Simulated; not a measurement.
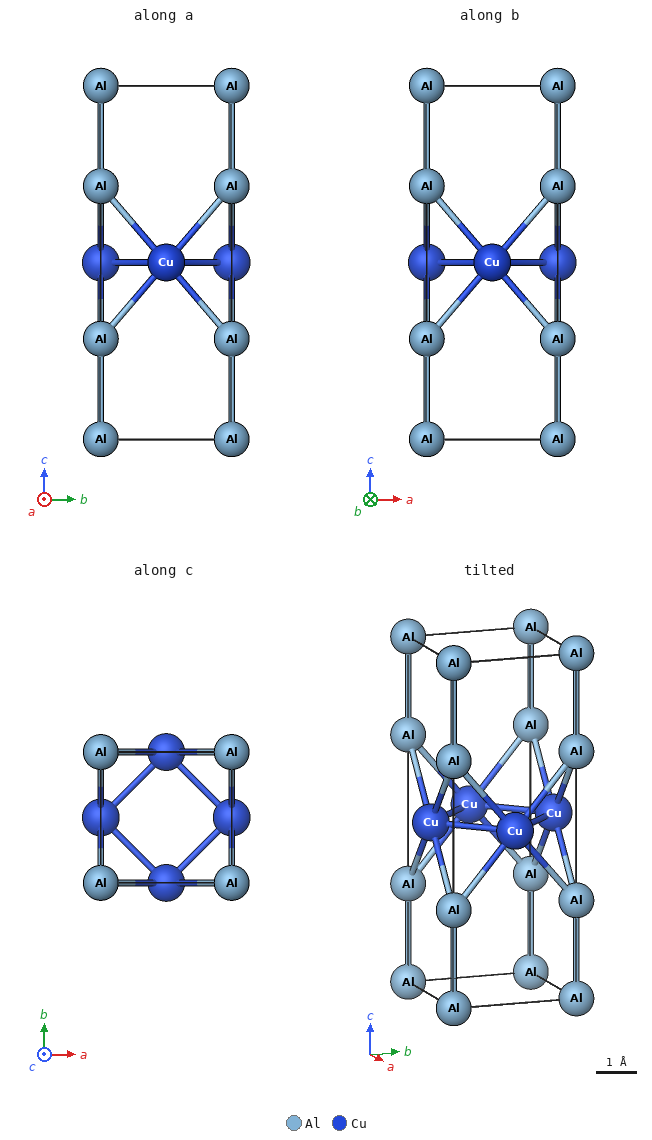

Ball-and-stick model, viewed along the a axis, along the b axis, along the c axis and slightly off an axis. The conventional unit cell is drawn as a box.

Lattice parameters: a = 3.317 Å, b = 3.317 Å, c = 8.961 Å, α = 90.00°, β = 90.00°, γ = 90.00°.

Q: Express the structure as a table of Wyckoff sites, with free fractional coordinates to two decimals.

A: Space group P4/mmm (No. 123).
```
atom  site     x     y     z
  Al    2g  0.00  0.00  0.28
  Al    1a  0.00  0.00  0.00
  Cu    2e  0.50  0.00  0.50
```

Provenance: a random cell made by a generator, so it need not be a real form of the compound. What is shown is the relaxed result from the program, DFT PBE, scalar-relativistic, plane waves, PAW.

Timing: the PBE cell relaxation behind this (5 atoms in its input) took 42 s of wall time on one thread of Arm Neoverse V2, with a peak memory of 0.47 GiB. The host was shared with other jobs. The program was a development build.
